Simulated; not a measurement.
System: K3As, space group Fm-3m, 4 atoms in the cell.

```xyz
4
Lattice="0.0000 4.0271 4.0271 4.0271 0.0000 4.0271 4.0271 4.0271 0.0000" Properties=species:S:1:pos:R:3 pbc="T T T"
K     2.0136    2.0136    2.0136
K     6.0407    6.0407    6.0407
K     4.0271    4.0271    4.0271
As    0.0000    0.0000    0.0000
```

Method: DFT, PBE0, plane waves, PAW, no spin polarisation, 4×4×4 k mesh, 420 eV cutoff.

What does the calculation give for the electronic structure?

There is a gap; over the k points computed it is 1.91 eV (direct among those points). The upper group of valence states starts about 1.3 eV under the valence-band top, with a gap beneath it; it holds about 6 electrons a cell. Within the window shown, the tallest peak of the filled states lies 0.1 eV under the valence-band top, at about 6.9 states per eV and cell.

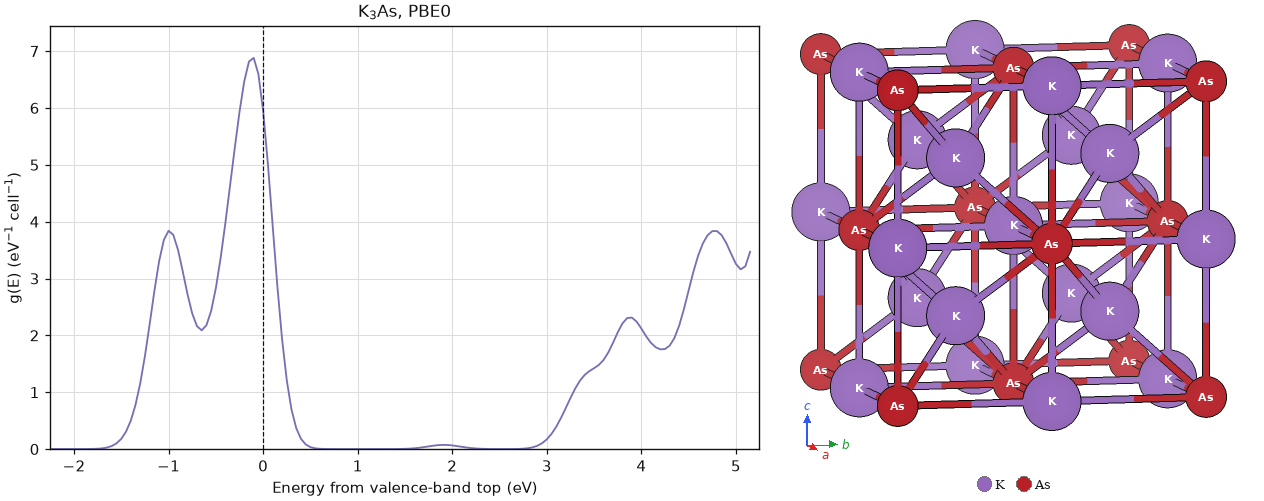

Density of states, beside the structure. Energies are counted from the top of the valence band. The curve is built from the levels of the k mesh with Gaussians 0.4 eV wide, which also blur the band edges.

Time and hardware: the PBE0 single point behind this (4 atoms in its input) needed 70 s (wall time) on 2 threads of Arm Neoverse V1. Command: `dft run input.yaml --threads 2 --pin off --max-ram 2211MiB --backend cpu --events-out ev --progress --plain --runs-dir out`. The host was shared, so the time is rough. The program was a development build.
